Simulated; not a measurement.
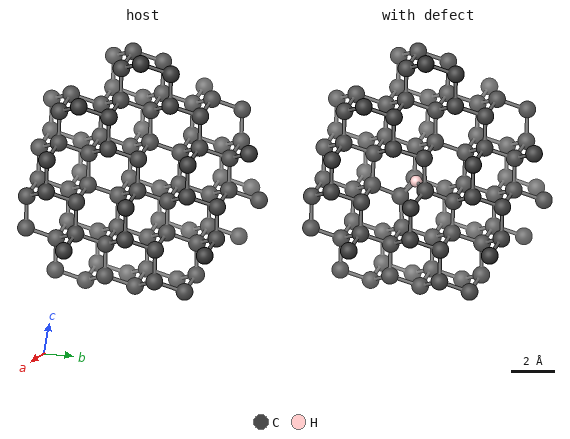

Left: perfect C. Right: the same region with one point defect, after relaxing the atoms in a supercell of 128 sites. Style: ball-and-stick. Shown: the atoms within 6.0 Å of one point, in a slice 5.0 Å thick across the line of sight, slightly off an axis.

Level of theory: DFT, PBEsol, PAW, plane waves. (plane-wave cutoff 420 eV; k-point mesh 1 × 1 × 1; mesh shifted by (0.25, 0.25, 0.25); no spin polarisation) Fermi-Dirac smearing of 0.01 eV. A uniform background neutralises the charged cell. The axes drawn are those of the host's conventional cell.

What kind of defect was made?

Answer. An extra hydrogen atom is put between the host's atoms (an interstitial).

The charge state of the cell is +1.

What does the relaxation do around it?

Answer. The H atom starts at a place that has, in the undisturbed host, about 10 C at 1.54 to 1.78 Å around it and ends with 2 C at 1.16 Å. Of the host's atoms, a carbon atom moves furthest from its site, by 0.21 Å. The H atom itself moves about 0.94 Å from where it was put, the exact value depending on how a shift of the host is counted.

Limits of the set-up: the cell is charged, on a uniform background, and energies carry no finite-size correction.

Run time: the PBEsol relaxation behind this (129 atoms in its input) took 3.2 min (wall time) on 7 threads of Arm Neoverse V2. The command was `dft run in.yaml --threads 7 --pin off --max-ram 13300MiB --runs-dir r --events-out ev --progress --plain`. The machine was shared, so the time is rough. The program was a development build.
